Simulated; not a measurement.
# (ZnS)1(ZnSe)3 [0001] superlattice, started as wurtzite: phonons and vibrational spectra

Aim: the vibrations of (ZnS)1(ZnSe)3 [0001] superlattice, started as wurtzite, their spectra, and whether the structure is stable.

Main program and level: unnamed code; DFT LDA, scalar-relativistic, plane waves, PAW.

The structure was built from a prototype and need not be the compound's stable phase.

### 1. The structure

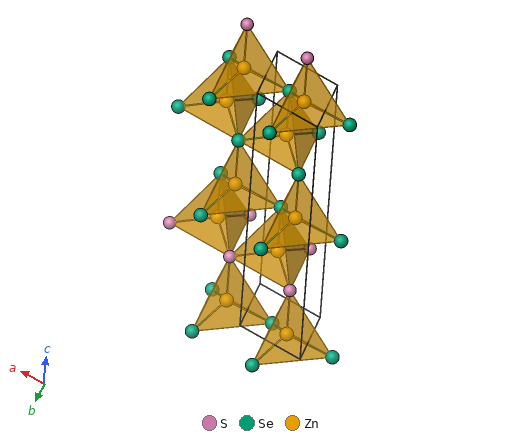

The cell as given, from a free direction (sulfur pink, selenium teal, zinc orange). 2×1×1 cells are drawn. Some periodic images of atoms are drawn too.

Structure file:

```cif
data_structure
_symmetry_space_group_name_H-M 'P3m1'
_symmetry_Int_Tables_number 156
_cell_length_a 3.9550
_cell_length_b 3.9550
_cell_length_c 12.9550
_cell_angle_alpha 90.000
_cell_angle_beta 90.000
_cell_angle_gamma 120.000
_cell_volume 175.49
loop_
_atom_site_label
_atom_site_type_symbol
_atom_site_symmetry_multiplicity
_atom_site_Wyckoff_symbol
_atom_site_fract_x
_atom_site_fract_y
_atom_site_fract_z
_atom_site_occupancy
S1 S 1 b 0.33333 0.66667 0.18750 1
Se1 Se 1 c 0.66667 0.33333 0.43750 1
Se2 Se 1 b 0.33333 0.66667 0.68750 1
Se3 Se 1 c 0.66667 0.33333 0.93750 1
Zn1 Zn 1 b 0.33333 0.66667 0.00000 1
Zn2 Zn 1 c 0.66667 0.33333 0.25000 1
Zn3 Zn 1 b 0.33333 0.66667 0.50000 1
Zn4 Zn 1 c 0.66667 0.33333 0.75000 1
```

### 2. Relaxation

The cell and atoms are relaxed, since residual forces and stress would shift the frequencies.

File input.yaml:

```yaml
crystal:
  lattice:
    - [3.955, 0.0, 0.0]
    - [-1.9775, 3.42513, 0.0]
    - [0.0, 0.0, 12.955]
  atoms:
    - { symbol: S, position: [0.333333, 0.666667, 0.1875] }
    - { symbol: Se, position: [0.666667, 0.333333, 0.4375] }
    - { symbol: Se, position: [0.333333, 0.666667, 0.6875] }
    - { symbol: Se, position: [0.666667, 0.333333, 0.9375] }
    - { symbol: Zn, position: [0.333333, 0.666667, 0.0] }
    - { symbol: Zn, position: [0.666667, 0.333333, 0.25] }
    - { symbol: Zn, position: [0.333333, 0.666667, 0.5] }
    - { symbol: Zn, position: [0.666667, 0.333333, 0.75] }
kpoints:
  mp_grid: { grid: [9, 9, 2] }
hamiltonian:
  xc: lda
scf:
  occupations: { method: gaussian, width: 0.02 }
output:
  forces: true
  stress: true
  eigenvalues: true
  write_density: true
  write_potential: true
  elf: true
  volumetric_format: npy
relax:
  adjacent_minimum: "off"
  f_tol: 0.005
  max_steps: 80
  cell: { stress_tol: 0.05 }
```

On the command line:

```console
dft run input.yaml --threads 8 --pin off --max-ram 14336MiB --backend cpu --events-out ev --progress --plain --runs-dir out
```

Numbers of over 12 decimals in the logs are rounded to 6 here.

The program printed:

```text
Warning: the atoms were moved onto the symmetric positions of the space group found under crystal.symmetry.tolerance 1.0e-5 (fractional; no operation is sought that the atoms, as they stand in a round, miss by more than twice it, and no atom is moved by as much as it), and the run uses the moved positions. Before a round's move an operation carried an atom to 3.96e-6 Å from where it should land, the largest such dist [...]
Engine: dft, x86_64-unknown-linux-gnu
Pseudopotentials: kind: paw
Pseudopotential: S, paw, valence charge 6, recommended cutoff 420 eV (normal), S.paw
Pseudopotential: Se, paw, valence charge 16, recommended cutoff 420 eV (normal), Se.paw
Pseudopotential: Zn, paw, valence charge 12, recommended cutoff 420 eV (normal), Zn.paw
Functional definition: SPW92
  exchange = slater_x
  correlation = pw_c
Crystal: 8 atoms, lattice volume = 175.493 Å³
Basis set: ecut = 420 eV, 3499 PW (Γ)
Bands: 62, of which v1, the nominal top of the filled ones, is band 51 counted from 1 (50 counted from 0)
Symmetry: 6 space group operations
Space group: P3m1 (ITA 156), of the structure as read, at distance tolerance 5.6e-5 Å
k-points: 24 of 162 (time reversal used)
Non-local potential: S, projectors of the file, l = 0: 2, l = 1: 2, l = 2: 2
Non-local potential: Se, projectors of the file, l = 0: 2, l = 1: 2, l = 2: 3, l = 3: 1
Non-local potential: Zn, projectors of the file, l = 0: 2, l = 1: 2, l = 2: 3, l = 3: 1
PAW form: soft (Blöchl's): semilocal exchange-correlation on the pseudo side does not see the compensation charge
PAW frozen core: S, regenerated for the run's functional, and the local potential with it (the file was generated under x = pbe(κ = 0.804, μ = 0.219515), c = pbe(β = 0.066725))
PAW frozen core: Se, regenerated for the run's functional, and the local potential with it (the file was generated under x = pbe(κ = 0.804, μ = 0.219515), c = pbe(β = 0.066725))
PAW frozen core: Zn, regenerated for the run's functional, and the local potential with it (the file was generated under x = pbe(κ = 0.804, μ = 0.219515), c = pbe(β = 0.066725))
PAW one-centre angular grid: S, 110 points (default); XC on 64 Gauss nodes
PAW one-centre angular grid: Se, 590 points (default); XC on 64 Gauss nodes
PAW one-centre angular grid: Zn, 590 points (default); XC on 64 Gauss nodes
Initial density: superposition of atomic densities (neutral atoms: chi_scale 0, normalization atom), corrected by the library's trained network
Initial wavefunctions: pseudopotential atomic-orbital guess
Functional: x = slater, c = lda
SCF iter   1: F=—  HF=-30009.733170 eV  |F-HF|=—  |Δ(HF+E_count)|=         —  Δρ=5.84e-3  dr2=4.79e-2  ethr=1.77e-3  ⟨swp⟩=6.8  Hψ=6193  notcnv=0  defer=3
preconditioner: auto → Resta (q_TF=auto, 2.492 Å⁻¹)  ε∞=5.7  [insulator: Δε(μ)=1.241 eV  Ē_g=10.951 eV  σ=0.020 eV  W_gap=1.00  n_scr=52 (ndim 8)  ℏωp=23.8 eV  f_vac=0.091  D(μ)=0.00/eV (n_scr^D=0)  ε∞_Penn≈5.7]
SCF iter   2: F=—  HF=-30009.720936 eV  |F-HF|=—  |Δ(HF+E_count)|=   1.22e-2  Δρ=2.62e-3  dr2=1.19e-2  ethr=4.70e-5  ⟨swp⟩=2.0  Hψ=2618  notcnv=0  defer=139
SCF iter   3: F=—  HF=-30009.719036 eV  |F-HF|=—  |Δ(HF+E_count)|=   1.90e-3  Δρ=1.86e-3  dr2=2.98e-3  ethr=1.17e-5  ⟨swp⟩=2.0  Hψ=2258  notcnv=0  defer=139
SCF iter   4: F=—  HF=-30009.717716 eV  |F-HF|=—  |Δ(HF+E_count)|=   1.32e-3  Δρ=3.98e-4  dr2=2.35e-4  ethr=2.92e-6  ⟨swp⟩=2.0  Hψ=2181  notcnv=0  defer=139
SCF iter   5: F=—  HF=-30009.717713 eV  |F-HF|=—  |Δ(HF+E_count)|=   3.40e-6  Δρ=8.53e-5  dr2=1.95e-5  ethr=2.30e-7  ⟨swp⟩=2.0  Hψ=2445  notcnv=0  defer=139
SCF iter   6: F=—  HF=-30009.717727 eV  |F-HF|=—  |Δ(HF+E_count)|=   1.44e-5  Δρ=5.65e-5  dr2=5.50e-6  ethr=1.91e-8  ⟨swp⟩=2.0  Hψ=2573  notcnv=0  defer=139
SCF iter   7: F=—  HF=-30009.717723 eV  |F-HF|=—  |Δ(HF+E_count)|=   4.56e-6  Δρ=2.05e-5  dr2=8.57e-7  ethr=5.40e-9  ⟨swp⟩=2.0  Hψ=2573  notcnv=0  defer=139
SCF iter   8: F=—  HF=-30009.717723 eV  |F-HF|=—  |Δ(HF+E_count)|=   8.08e-8  Δρ=1.76e-5  dr2=3.75e-7  ethr=8.40e-10  ⟨swp⟩=2.0  Hψ=2573  notcnv=0  defer=139
SCF iter   9: F=-30009.717723 eV  HF=-30009.717723 eV  |F-HF|=4.49e-9  |Δ(HF+E_count)|=   2.06e-7  Δρ=4.62e-6  dr2=3.01e-8  ethr=9.80e-11  ⟨swp⟩=11.7  Hψ=11782  notcnv=0
SCF 1 converged in 9 iterations: F = -30009.717723 eV  dr2 = 3.01e-8
  greatest PAW one-centre occupation: 1.000 electrons in one spin orbital (limit 2), on the Se atom at site 2 (counted from 0), in its partial waves of l = 2
relax step   1: F+E_penalty+E_count = -30009.71772250 eV  Δ(F+E_penalty+E_count) = +0.000e0 eV  max|allowed force component| = 5.608e-1 eV/Å  Δτ_max = 0.0000 Å  P = -3.311 GPa  Ω = 175.493 Å³  (9 SCF iters, dr2 threshold 1.00e-7 eV, accepted)
Crystal: 8 atoms, lattice volume = 168.973 Å³
Basis set: ecut = 420 eV, 3343 PW (Γ)
Initial density: handed on by an earlier stage of this run
Initial wavefunctions: those handed on with the density
iter 1 solved again at ethr=5.06e-5 eV; its pass at ethr=3.10e-3 eV (dr2=5.16e-2 eV) is discarded
SCF iter   1: F=—  HF=-30009.887414 eV  |F-HF|=—  |Δ(HF+E_count)|=         —  Δρ=6.36e-3  dr2=5.23e-2  ethr=5.06e-5  ⟨swp⟩=2.7  Hψ=6617  notcnv=0
preconditioner: auto → Resta (q_TF=auto, 2.508 Å⁻¹)  ε∞=5.7  [insulator: Δε(μ)=1.378 eV  Ē_g=11.157 eV  σ=0.020 eV  W_gap=1.00  n_scr=52 (ndim 8)  ℏωp=24.2 eV  f_vac=0.069  D(μ)=0.00/eV (n_scr^D=0)  ε∞_Penn≈5.7]
SCF iter   2: F=—  HF=-30009.872547 eV  |F-HF|=—  |Δ(HF+E_count)|=   1.49e-2  Δρ=3.12e-3  dr2=1.10e-2  ethr=5.06e-5  ⟨swp⟩=3.8  Hψ=2438  notcnv=0
SCF iter   3: F=—  HF=-30009.869406 eV  |F-HF|=—  |Δ(HF+E_count)|=   3.14e-3  Δρ=8.34e-4  dr2=1.25e-3  ethr=1.08e-5  ⟨swp⟩=2.7  Hψ=2757  notcnv=0
SCF iter   4: F=—  HF=-30009.869018 eV  |F-HF|=—  |Δ(HF+E_count)|=   3.88e-4  Δρ=4.64e-4  dr2=4.32e-4  ethr=1.22e-6  ⟨swp⟩=2.0  Hψ=2457  notcnv=0
SCF iter   5: F=—  HF=-30009.868908 eV  |F-HF|=—  |Δ(HF+E_count)|=   1.10e-4  Δρ=1.60e-4  dr2=8.11e-5  ethr=4.23e-7  ⟨swp⟩=2.0  Hψ=2011  notcnv=0
SCF iter   6: F=—  HF=-30009.868890 eV  |F-HF|=—  |Δ(HF+E_count)|=   1.81e-5  Δρ=4.40e-5  dr2=6.65e-6  ethr=7.95e-8  ⟨swp⟩=2.0  Hψ=2600  notcnv=0
SCF iter   7: F=-30009.868887 eV  HF=-30009.868888 eV  |F-HF|=5.01e-7  |Δ(HF+E_count)|=   1.99e-6  Δρ=1.95e-5  dr2=7.84e-7  ethr=7.84e-10  ⟨swp⟩=9.4  Hψ=11836  notcnv=0
SCF 2 converged in 7 iterations: F = -30009.868887 eV  dr2 = 7.84e-7
  greatest PAW one-centre occupation: 1.000 electrons in one spin orbital (limit 2), on the Se atom at site 3 (counted from 0), in its partial waves of l = 2
relax step   2: F+E_penalty+E_count = -30009.86888709 eV  Δ(F+E_penalty+E_count) = -1.512e-1 eV  max|allowed force component| = 2.887e-1 eV/Å  Δτ_max = 0.0745 Å  P = -1.030 GPa  Ω = 168.973 Å³  energy of the carried Pulay correction = +1.771e-3 eV  (7 SCF iters, dr2 threshold 8.00e-7 eV, accepted)
Crystal: 8 atoms, lattice volume = 166.033 Å³
Basis set: ecut = 420 eV, 3283 PW (Γ)
iter 1 solved again at ethr=7.90e-6 eV; its pass at ethr=3.10e-3 eV (dr2=8.05e-3 eV) is discarded
SCF iter   1: F=—  HF=-30009.887710 eV  |F-HF|=—  |Δ(HF+E_count)|=         —  Δρ=2.33e-3  dr2=8.16e-3  ethr=7.90e-6  ⟨swp⟩=2.5  Hψ=6545  notcnv=0
preconditioner: auto → Resta (q_TF=auto, 2.516 Å⁻¹)  ε∞=5.7  [insulator: Δε(μ)=1.377 eV  Ē_g=11.220 eV  σ=0.020 eV  W_gap=1.00  n_scr=52 (ndim 8)  ℏωp=24.5 eV  f_vac=0.066  D(μ)=0.00/eV (n_scr^D=0)  ε∞_Penn≈5.7]
SCF iter   2: F=—  HF=-30009.885454 eV  |F-HF|=—  |Δ(HF+E_count)|=   2.26e-3  Δρ=1.15e-3  dr2=1.78e-3  ethr=7.90e-6  ⟨swp⟩=2.4  Hψ=2081  notcnv=0
SCF iter   3: F=—  HF=-30009.884927 eV  |F-HF|=—  |Δ(HF+E_count)|=   5.27e-4  Δρ=2.67e-4  dr2=1.74e-4  ethr=1.75e-6  ⟨swp⟩=2.2  Hψ=2520  notcnv=0
SCF iter   4: F=—  HF=-30009.884895 eV  |F-HF|=—  |Δ(HF+E_count)|=   3.22e-5  Δρ=2.07e-4  dr2=7.57e-5  ethr=1.71e-7  ⟨swp⟩=2.0  Hψ=2256  notcnv=0
SCF iter   5: F=—  HF=-30009.884864 eV  |F-HF|=—  |Δ(HF+E_count)|=   3.07e-5  Δρ=3.62e-5  dr2=5.80e-6  ethr=7.42e-8  ⟨swp⟩=2.0  Hψ=2240  notcnv=0
SCF iter   6: F=-30009.884863 eV  HF=-30009.884864 eV  |F-HF|=4.53e-7  |Δ(HF+E_count)|=   1.57e-7  Δρ=1.44e-5  dr2=6.86e-7  ethr=7.84e-10  ⟨swp⟩=8.4  Hψ=11524  notcnv=0
SCF 3 converged in 6 iterations: F = -30009.884863 eV  dr2 = 6.86e-7
relax step   3: F+E_penalty+E_count = -30009.88486335 eV  Δ(F+E_penalty+E_count) = -1.598e-2 eV  max|allowed force component| = 4.836e-2 eV/Å  Δτ_max = 0.0353 Å  P = +0.212 GPa  Ω = 166.033 Å³  energy of the carried Pulay correction = +2.592e-3 eV  (6 SCF iters, dr2 threshold 8.00e-7 eV, accepted)
[...]
relax step   4: F+E_penalty+E_count = -30009.88522368 eV  Δ(F+E_penalty+E_count) = -3.603e-4 eV  max|allowed force component| = 9.619e-3 eV/Å  Δτ_max = 0.0049 Å  P = +0.009 GPa  Ω = 166.470 Å³  energy of the carried Pulay correction = +2.470e-3 eV  (6 SCF iters, dr2 threshold 1.46e-7 eV, accepted)
[...]
relax step   5: F+E_penalty+E_count = -30009.88522758 eV  Δ(F+E_penalty+E_count) = -3.900e-6 eV  max|allowed force component| = 1.563e-3 eV/Å  Δτ_max = 0.0010 Å  P = -0.001 GPa  Ω = 166.494 Å³  energy of the carried Pulay correction = +2.463e-3 eV  (6 SCF iters, dr2 threshold 5.78e-9 eV, accepted)
Initial wavefunctions: pseudopotential atomic-orbital guess (no wavefunctions were taken with the density)
iter 1 solved again at ethr=9.50e-8 eV; its pass at ethr=3.10e-3 eV (dr2=9.69e-5 eV) is discarded
SCF iter   1: F=—  HF=-30009.882778 eV  |F-HF|=—  |Δ(HF+E_count)|=         —  Δρ=5.97e-5  dr2=1.15e-6  ethr=9.50e-8  ⟨swp⟩=3.0  Hψ=10821  notcnv=0
preconditioner: auto → Resta (q_TF=auto, 2.514 Å⁻¹)  ε∞=5.8  [insulator: Δε(μ)=1.357 eV  Ē_g=11.200 eV  σ=0.020 eV  W_gap=1.00  n_scr=52 (ndim 8)  ℏωp=24.4 eV  f_vac=0.069  D(μ)=0.00/eV (n_scr^D=0)  ε∞_Penn≈5.8]
SCF iter   2: F=—  HF=-30009.882776 eV  |F-HF|=—  |Δ(HF+E_count)|=   1.89e-6  Δρ=6.36e-5  dr2=2.99e-6  ethr=1.13e-9  ⟨swp⟩=2.0  Hψ=2712  notcnv=0
SCF iter   3: F=—  HF=-30009.882776 eV  |F-HF|=—  |Δ(HF+E_count)|=   1.81e-7  Δρ=1.45e-5  dr2=9.99e-8  ethr=1.13e-9  ⟨swp⟩=2.0  Hψ=2256  notcnv=0
SCF iter   4: F=—  HF=-30009.882776 eV  |F-HF|=—  |Δ(HF+E_count)|=   2.29e-7  Δρ=3.07e-6  dr2=1.55e-8  ethr=9.79e-11  ⟨swp⟩=2.1  Hψ=2392  notcnv=0
SCF iter   5: F=—  HF=-30009.882776 eV  |F-HF|=—  |Δ(HF+E_count)|=   2.94e-9  Δρ=1.60e-6  dr2=1.46e-9  ethr=1.52e-11  ⟨swp⟩=2.0  Hψ=2712  notcnv=0
SCF iter   6: F=—  HF=-30009.882776 eV  |F-HF|=—  |Δ(HF+E_count)|=   4.77e-9  Δρ=3.98e-7  dr2=1.34e-10  ethr=1.43e-12  ⟨swp⟩=2.0  Hψ=2712  notcnv=0
SCF iter   7: F=—  HF=-30009.882776 eV  |F-HF|=—  |Δ(HF+E_count)|=  8.37e-11  Δρ=3.01e-7  dr2=8.94e-11  ethr=1.00e-12  ⟨swp⟩=6.4  Hψ=7819  notcnv=0
SCF iter   8: F=-30009.882776 eV  HF=-30009.882776 eV  |F-HF|=1.09e-11  |Δ(HF+E_count)|=  6.18e-11  Δρ=5.22e-8  dr2=5.76e-12  ethr=1.00e-12  ⟨swp⟩=6.0  Hψ=7550  notcnv=0
SCF 6 converged in 8 iterations: F = -30009.882776 eV  dr2 = 5.76e-12
relax step   6: F+E_penalty+E_count = -30009.88277580 eV  Δ(F+E_penalty+E_count) = +2.452e-3 eV  max|allowed force component| = 1.556e-3 eV/Å  Δτ_max = 0.0000 Å  P = -0.001 GPa  Ω = 166.494 Å³  stress off target by 3.31e-3 GPa  SCF on the basis re-selected at this cell (its energy is not comparable with the rows above)  (8 SCF iters)
basis re-selected at this cell: Δ(F+E_penalty+E_count) = +2.452e-3 eV, ΔP = -0.000 GPa vs the last step (what re-selecting the basis moved, of the pressure what is left beyond the Pulay correction that the steps carried, after the strain that the cell walked since its last selection, with what the two solves' SCF thresholds leave and, on support functions, any second-order correction that the steps lacked; it is no m [...]
SCF converged after 8 iterations
Free energy (F): -30009.882776 eV
Harris-Foulkes:  -30009.882776 eV  (|F-HF|=1.09e-11)
Internal energy: -30009.882776 eV  (E = F + TS)
E sigma→0 (E₀):  -30009.882776 eV
Fermi energy:    7.822082 eV
--- Per-component energies (eV) ---
  E_band       = -1124.185786
  E_kinetic    = 996.627036
  E_local      = -15685.021392  (includes V_loc(G=0)·N_el)
  E_nonlocal   = 728.075092
  E_hartree    = 7195.906386
  E_xc         = -951.915173
  E_vxc        = -600.943044  (∫ρ·V_xc dr)
  E_paw        = -13073.533055  (= ΣΔE_a)
  E_vpaw       = -954.733190  (= ΣTr[D̂ρ^β])
  E_aug_tail   = -0.003214  (compensation charges beyond the density's cutoff)
  E_ewald      = -9233.052305
  E_core_change = 13.033850  (= ΣΔE_core)
  E_smearing   = -0.000000  (= −TS)
  E_closure    = -0.000000  (closes the sum)
  Σ components = -30009.882776   (vs F -30009.882776, Δ=0.00e0)
--- Forces (eV/Å), atoms counted from 1 ---
  atom   1  S      0.00000000    -0.00000000    -0.00028658
  atom   2  Se    -0.00000000     0.00000000    -0.00004400
  atom   3  Se     0.00000000    -0.00000000    -0.00094317
  atom   4  Se     0.00000000     0.00000000    -0.00156533
  atom   5  Zn     0.00000000    -0.00000000     0.00137061
  atom   6  Zn     0.00000000     0.00000000    -0.00006047
  atom   7  Zn     0.00000000    -0.00000000     0.00061512
  atom   8  Zn     0.00000000     0.00000000     0.00083882
  max |Σ_I F_I| component: 7.50e-5 eV/Å
--- Stress (GPa, compression-positive) ---
       -0.000367      -0.000000       0.000000
        0.000000      -0.000367       0.000000
        0.000000       0.000000      -0.003308
  P = ⅓ Tr σ = -0.0013 GPa (-0.013 kbar)
--- Band table (eV; the first three rows and the last of 24) ---
  k-point 0: bands = [... 47 lower, 6.7177, 6.9028, 7.1434, 7.1434, 8.5005, 9.4158, 9.9459, 10.1226, ... 7 higher]
  k-point 1: bands = [... 47 lower, 6.8686, 6.8686, 7.0719, 7.0719, 9.2735, 9.6561, 9.7627, 9.8024, ... 7 higher]
  k-point 2: bands = [... 47 lower, 6.2901, 6.5346, 6.7901, 7.0158, 9.2888, 10.0779, 10.5979, 10.7705, ... 7 higher]
  k-point 23: bands = [... 47 lower, 4.8012, 5.0370, 5.0672, 5.1135, 11.2662, 11.3933, 11.5930, 11.6827, ... 7 higher]
--- Relaxed structure (5 steps of the walk, 5 accepted, 1 SCFs on fresh bases) ---
  F+E_penalty+E_count = -30009.88277580 eV   max|allowed force component| = 1.556e-3 eV/Å   (the final SCF, on the basis selected at the relaxed cell)
  cell:  # Å, volume = 166.4936 Å³
    - [3.880568, 0.0, 0]
    - [-1.940284, 3.360671, 0]
    - [0, 0, 12.766628]
  atoms:
    - { symbol: S, position: [0.333333, 0.666667, 0.188350] }
    - { symbol: Se, position: [0.666667, 0.333333, 0.431840] }
    - { symbol: Se, position: [0.333333, 0.666667, 0.686741] }
    - { symbol: Se, position: [0.666667, 0.333333, 0.941561] }
    - { symbol: Zn, position: [0.333333, 0.666667, 0.00838203] }
    - { symbol: Zn, position: [0.666667, 0.333333, 0.242288] }
    - { symbol: Zn, position: [0.333333, 0.666667, 0.497986] }
    - { symbol: Zn, position: [0.666667, 0.333333, 0.752852] }
```

It took 12 s on 8 threads of Intel Xeon 6975P-C (Granite Rapids), shared host; peak memory 0.95 GiB; 86 s of CPU time.

Step by step:

```
step  energy less that of the first step (eV)  largest force component (eV/Å)  pressure (GPa)  volume (Å³)
   1                                   0.0000                          0.5608           -3.31       175.49
   2                                  -0.1512                          0.2887           -1.03       168.97
   3                                  -0.1671                          0.0484            0.21       166.03
   4                                  -0.1675                          0.0096            0.01       166.47
   5                                  -0.1675                          0.0016            0.00       166.49
  6*                                  -0.1651                          0.0016            0.00       166.49
```

Relaxation steps marked * repeat the geometry before them on a plane-wave basis chosen anew for their cell, so energy and pressure can jump there.

Forces are held to the 6 operations that the run works with; a distortion that breaks them can't arise in this run.

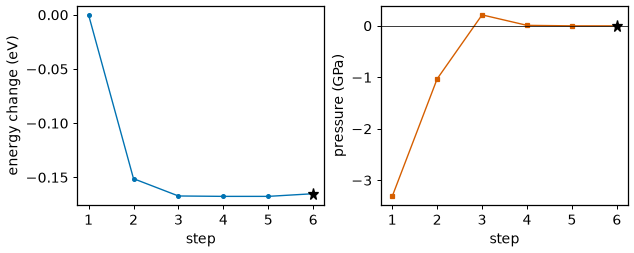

Energy and pressure along the relaxation. Stars mark steps on a basis chosen anew.

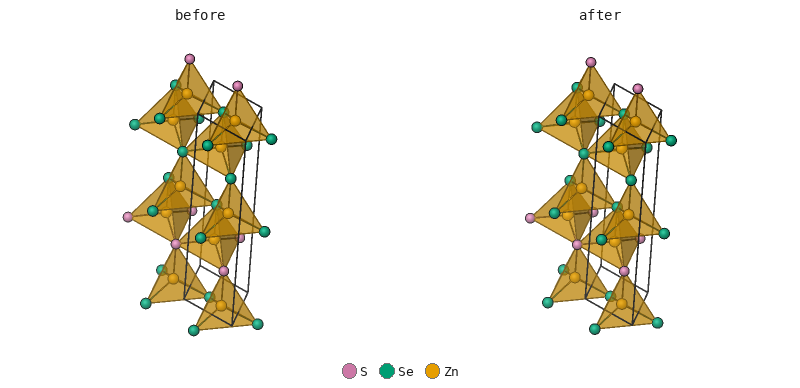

The structure before and after the relaxation, drawn at the same scale.

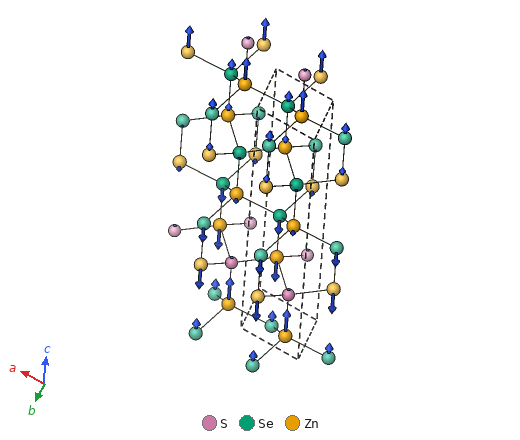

Displacements in the relaxation, exaggerated, measured against the changing cell; the longest in the cell stands for 0.11 Å. 2×1×1 cells are drawn. Some periodic images of atoms are drawn too.

```
conventional cell, symmetrised  before   after  change
                         a (Å)   3.955   3.881  -1.9 %
                         b (Å)   3.955   3.881  -1.9 %
                         c (Å)  12.955  12.767  -1.5 %
              volume (Å³/atom)   21.94   20.81  -5.1 %
```

The atoms that moved most (Å, as changes of fractional coordinates times the final cell):

```
atom     dx     dy      dz  length
 Zn5  0.000  0.000   0.107   0.107
 Zn6  0.000  0.000  -0.098   0.098
 Se2  0.000  0.000  -0.072   0.072
 Se4  0.000  0.000   0.052   0.052
 Zn8  0.000  0.000   0.036   0.036
 Zn7  0.000  0.000  -0.026   0.026
  S1  0.000  0.000   0.011   0.011
 Se3  0.000  0.000  -0.010   0.010
```

Final coordinates:

```cif
data_structure
_symmetry_space_group_name_H-M 'P 1'
_symmetry_Int_Tables_number 1
_cell_length_a 3.8806
_cell_length_b 3.8806
_cell_length_c 12.7666
_cell_angle_alpha 90.000
_cell_angle_beta 90.000
_cell_angle_gamma 120.000
_cell_volume 166.49
loop_
_atom_site_label
_atom_site_type_symbol
_atom_site_fract_x
_atom_site_fract_y
_atom_site_fract_z
_atom_site_occupancy
S1 S 0.33333 0.66667 0.18835 1
Se2 Se 0.66667 0.33333 0.43184 1
Se3 Se 0.33333 0.66667 0.68674 1
Se4 Se 0.66667 0.33333 0.94156 1
Zn5 Zn 0.33333 0.66667 0.00838 1
Zn6 Zn 0.66667 0.33333 0.24229 1
Zn7 Zn 0.33333 0.66667 0.49799 1
Zn8 Zn 0.66667 0.33333 0.75285 1
```

Numbers from this step:

- pressure: -0.001348 GPa
- gap on the k-mesh: 1.357 eV
- volume per atom: 20.81 Å³
- direct gap on mesh: 1.357 eV

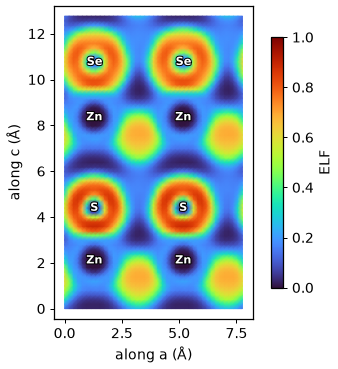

ELF in the ac plane at fractional y = 0.667, with atoms of S and Se and Zn within 0.2 Å of it. It is the smooth field of the valence electrons, not physical close to the nuclei. The map starts off the cell's origin, so that atoms lie inside it.

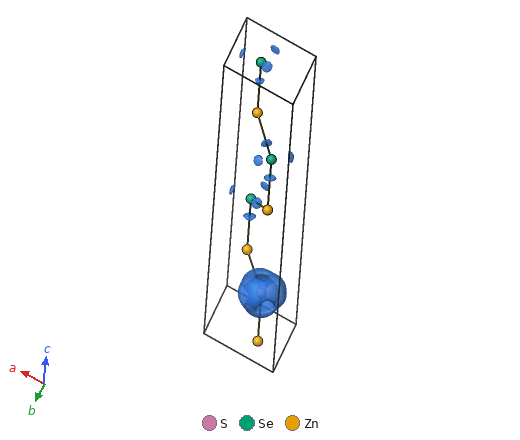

Surface of ELF = 0.82.

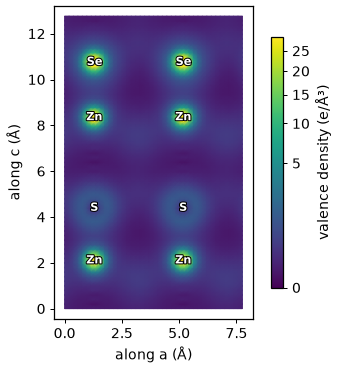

Valence density in the ac plane at fractional y = 0.667, with atoms of S and Se and Zn within 0.2 Å of it. It is the smooth field of the valence electrons, not physical close to the nuclei. The map starts off the cell's origin, so that atoms lie inside it. The colour scale is stretched toward low values.

[end of part 1 of 3]

[Logs are printed without paths, hosts, clocks, repeated set-up lines and the standing remarks that a program may print on its own settings, such as how far it seeks lower states.]

[Hosts, paths, dates, database ids (printed as entryN), source tags and the programs' standing remarks are cut or masked in the printed files.]
